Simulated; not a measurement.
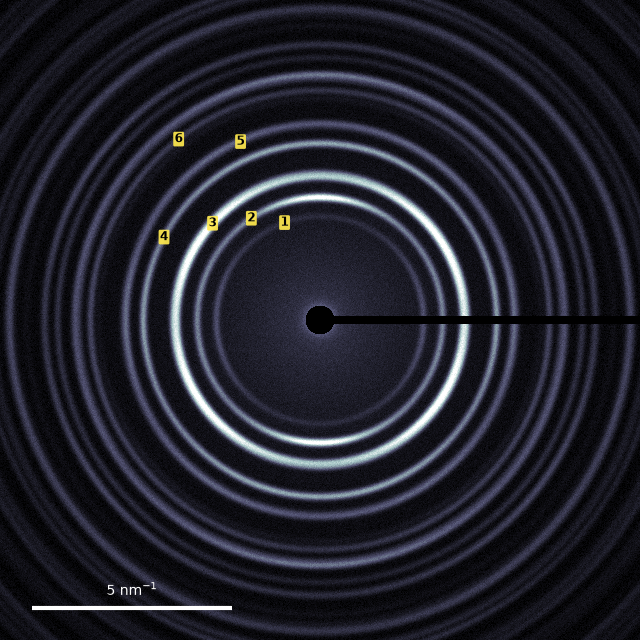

Simulated electron diffraction rings at 80 kV (λ = 0.0418 Å), scale in nm⁻¹ (radius = 1/d), for a sample with fibre texture (March–Dollase model, fibre axis vertical in the picture). Kinematic intensities with B = 1.0 Å² for all atoms, without multiple scattering; brightness goes as intensity to the power 0.6, clipped at the top, with counting noise. Reflections closer than the ring width show as one ring.

The sample is ThCo, space group Cmcm, a = 4.125 Å, b = 10.902 Å, c = 4.065 Å, α = 90.00°, β = 90.00°, γ = 90.00°. Basis of the simulation: the input geometry of an electronic-structure calculation (not necessarily at equilibrium).

### Measure the numbered rings and index them.

```csv
ring,radius,d (Å),hkl
1,2.59 nm⁻¹,3.86,110
2,3.07 nm⁻¹,3.26,021
3,3.61 nm⁻¹,2.80 + 2.73 + 2.73,111 + 130 + 040
4,4.42 nm⁻¹,2.26 + 2.26,131 + 041
5,4.88 nm⁻¹,2.06 + 2.03,200 + 002
6,5.74 nm⁻¹,1.743 + 1.742,221 + 151
```

### Which lattice planes lie preferentially normal to the fibre axis?

The (0 2 1) planes: ring 2 is concentrated at the top and bottom of the pattern (March parameter 0.55).

Run time: the LDA single point behind this (4 atoms in its input) needed 27 s of wall time on 4 threads (processor not recorded). Launch command: `dft run input.yaml --threads 4 --pin off --max-ram 4096MiB --backend cpu --events-out ev --progress --plain --runs-dir out`. The program was a development build.
